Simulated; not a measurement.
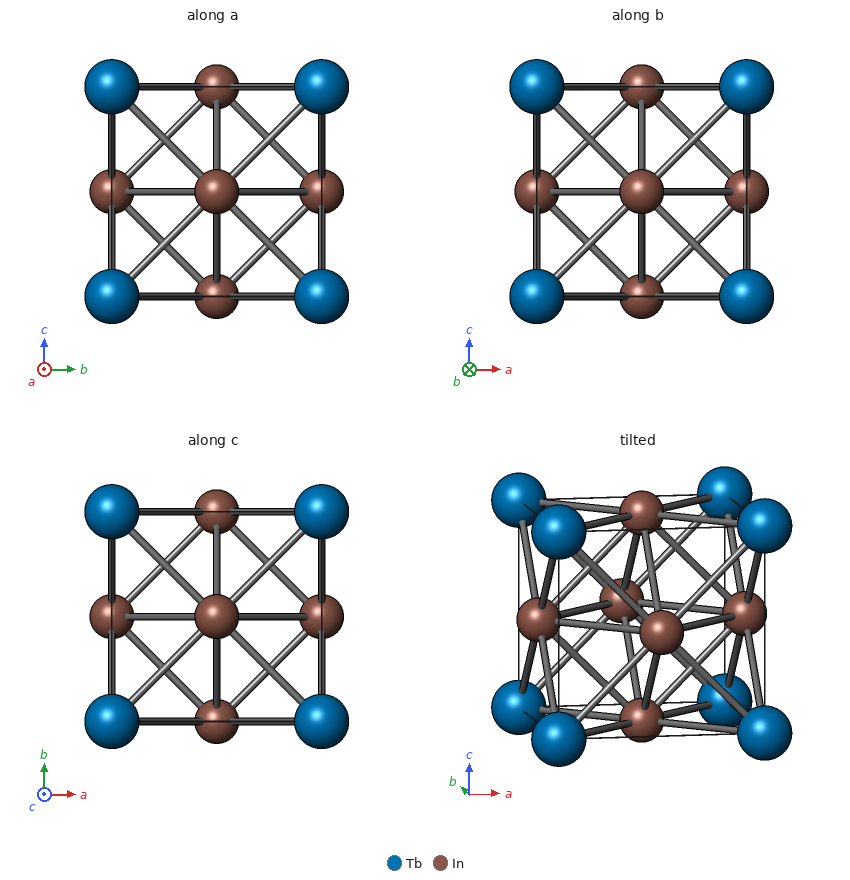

The figure gives a ball-and-stick picture of the atoms, viewed along the a axis, along the b axis, along the c axis and slightly off an axis. The conventional unit cell is drawn as a box.

Lattice parameters: a = 4.676 Å, b = 4.676 Å, c = 4.676 Å, α = 90.00°, β = 90.00°, γ = 90.00°.

### Record the structure as a table of Wyckoff sites.

Space group Pm-3m (No. 221).
```
atom  site       x       y       z
  Tb    1a  0.0000  0.0000  0.0000
  In    3c  0.0000  0.5000  0.5000
```

The structure comes from a structure type known for this compound. Earlier steps of the study, as a rule a relaxation of our own, may have changed the cell and positions, so they can lie some per cent off the listed ones. An electronic-structure calculation with the program was run on it.

Cost: the PBE single point with spin-orbit coupling behind this (4 atoms in its input) took 2.5 min on 4 threads of Arm Neoverse V2, with a peak memory of 1.4 GiB. The host was shared with other jobs. The program was a development build.
